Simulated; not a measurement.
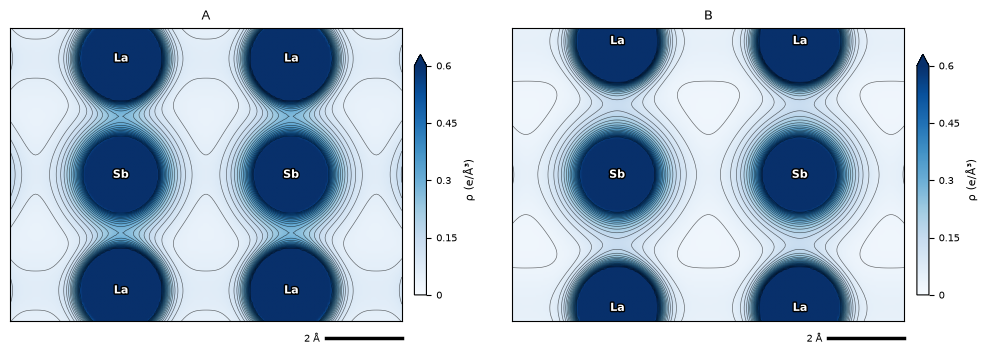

LaSb. The valence pseudo-density of two cells that differ in size and shape, on the (101̄) plane of each (indices in the axes of the calculation cell), at one length scale and on one colour scale; one has 30.4 and the other 40.2 Å³ an atom.

Theory: DFT PBE, scalar-relativistic, plane waves, PAW.

Core electrons are frozen (PAW), and the valence fields are smoothed inside the atomic spheres.

**Which is the denser cell? Describe the effect of the change.**

Panel A is the smaller cell, by 24 % in volume. From the larger cell to the smaller, one La–Sb contact goes from 3.50 to 3.05 Å, and the density at its midpoint from 0.14 to 0.27 e/Å³; the pressure goes from −4.8 to 11 GPa.

Of two timed runs behind this (PBE single point; inputs of 2 atoms), the shorter took 6.4 s of wall time and the longer 8.6 s, on 2 threads of Arm Neoverse V1. The hosts were shared with other jobs. The program was a development build.
